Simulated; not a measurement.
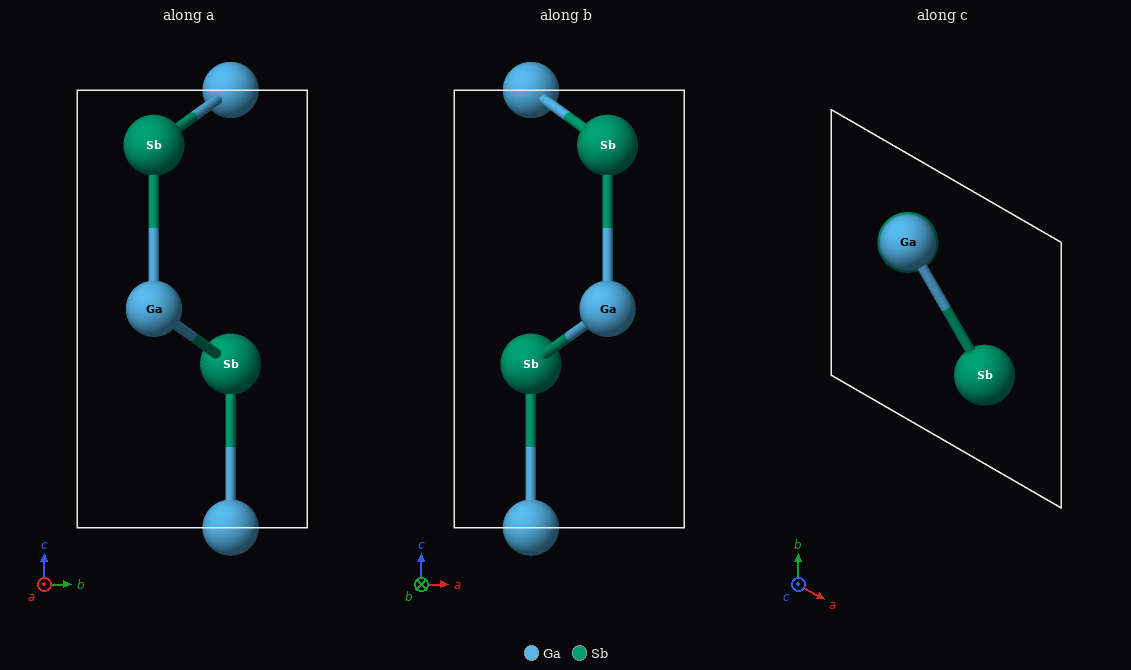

An orthographic ball-and-stick view of the structure, along the a axis, along the b axis and along the c axis. The conventional unit cell is drawn as a box.

Lattice parameters: a = 4.303 Å, b = 4.303 Å, c = 7.091 Å, α = 90.00°, β = 90.00°, γ = 120.00°. Put a along x and b in the xy plane.

Question: Write down what is shown as a POSCAR file.

Answer:
```
Ga Sb
1.0
     4.303    0.000    0.000
    -2.151    3.726    0.000
     0.000    0.000    7.091
Ga Sb
2 2
Direct
  0.3333 0.6667 0.0006
  0.6667 0.3333 0.5006
  0.3333 0.6667 0.3744
  0.6667 0.3333 0.8744
```

Provenance: a structure type filled with these elements by a generator (whether the compound takes this form wasn't checked). A relaxation with the program, DFT, r2SCAN+rVV10, plane waves, PAW gave the geometry drawn.

Time and hardware: the r2SCAN+rVV10 relaxation behind this (4 atoms in its input) needed 14 s on 2 threads of AMD EPYC 9R45 (Zen 5), with a peak memory of 0.8 GiB. The host was shared, so the time is rough. The program was a development build.
